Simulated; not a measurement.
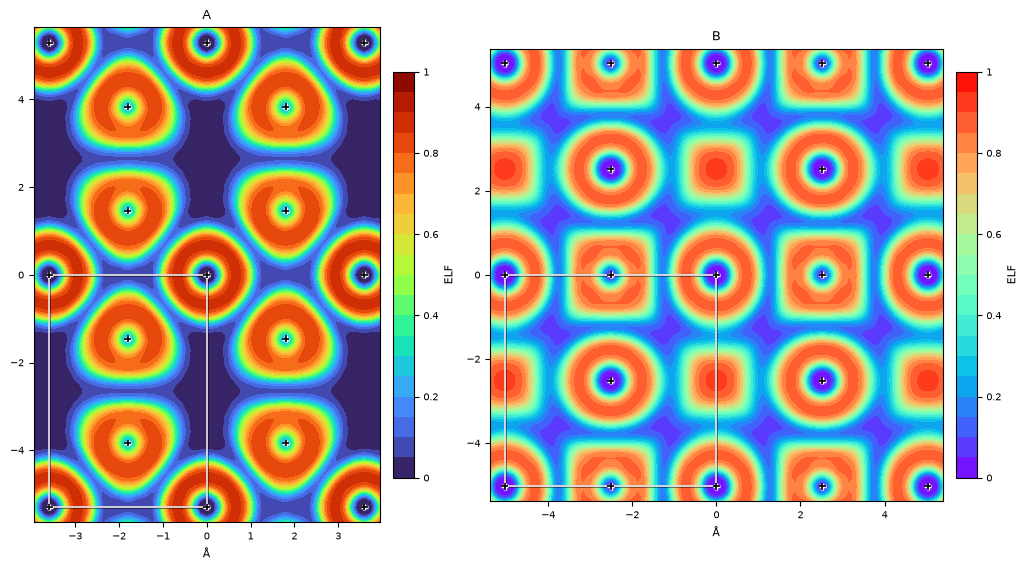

The ELF of 2 systems, each on a plane through atoms (crosses mark nuclei in the plane).

Theory: DFT PBE, scalar-relativistic, plane waves, PAW; 4f electrons in the core of a trivalent norm-conserving potential.

System 1: NdN, the (100) plane of the conventional cell. Space group Pm-3m; a structure generated by program, which may or may not match a known phase; computed without spin polarisation; no Hubbard U on the f states and no spin–orbit coupling.

System 2: TbTaO4, the (010) plane of the conventional cell. Space group P4/mmm; a structure generated by program, which may or may not match a known phase; computed without spin polarisation; no Hubbard U on the f states and no spin–orbit coupling.

Match each panel to its system.

Panel A is system 2, TbTaO4: the plane holds Tb and O. Tb–O (2.32 Å): the ELF peaks at about 0.85 in the valence shell of O, 0.6 Å from its nucleus, and drops to about 0.15 between the two atoms (no localised pair shows between them). Panel B is system 1, NdN: the plane holds Nd and N. Nd–N (2.52 Å): the ELF peaks at about 0.85 in the valence shell of N, 0.7 Å from its nucleus, and drops to about 0.15 between the two atoms (no localised pair shows between them).

Of two timed runs behind this (PBE cell relaxation; inputs of 6 atoms), the shorter took 97 s of wall time and the longer 3.3 min, on one thread of Intel Xeon at 2.5 GHz (Skylake/Cascade Lake). Launch command: `dft run input.yaml --threads 1 --pin off --max-ram 2560MiB --backend cpu --events-out ev --progress --plain --runs-dir out`. The hosts were shared with other jobs. The program was a development build.
